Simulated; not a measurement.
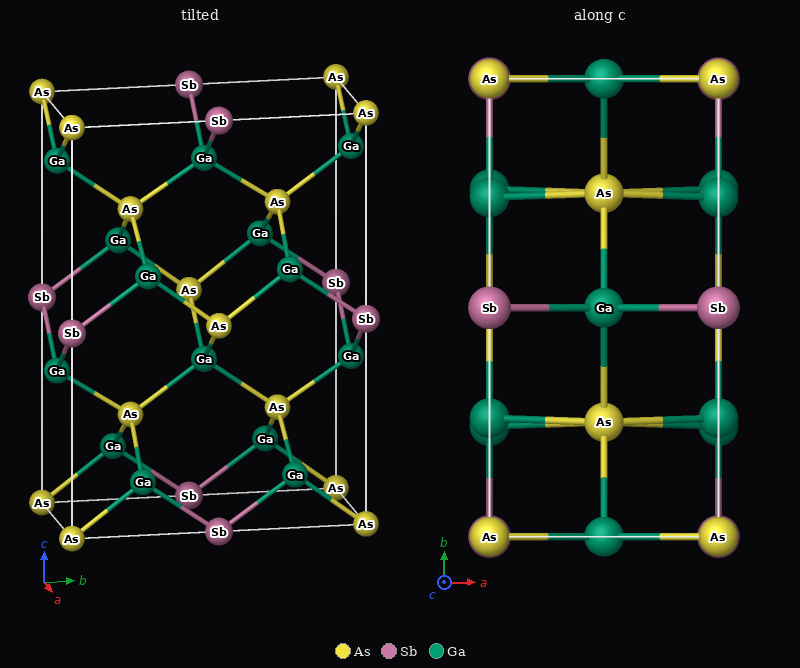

We look at a ball-and-stick model of the crystal slightly off an axis and along the c axis. Atoms at the boundary of the conventional unit cell (the box) are drawn once for each face, edge or corner they touch.

Ga4SbAs3, space group Amm2 (No. 38), a = 4.10 Å, b = 8.19 Å, c = 11.57 Å, α = 90.00°, β = 90.00°, γ = 90.00°.

The numbers come from an electronic-structure code, difference of finished runs, DFT, HSE06, plane waves, PAW, using a basis cut at 420 eV.

Question: Is it a metal or an insulator at this level of theory?

Answer: A semiconductor at this level, with a gap of 0.54 eV.

Origin of the cell: a structure type filled with these elements by a generator (whether the compound takes this form wasn't checked). Earlier steps of the study, as a rule a relaxation of our own, may have changed the cell and positions, so they can lie some per cent off the listed ones. It went into a calculation with the program.
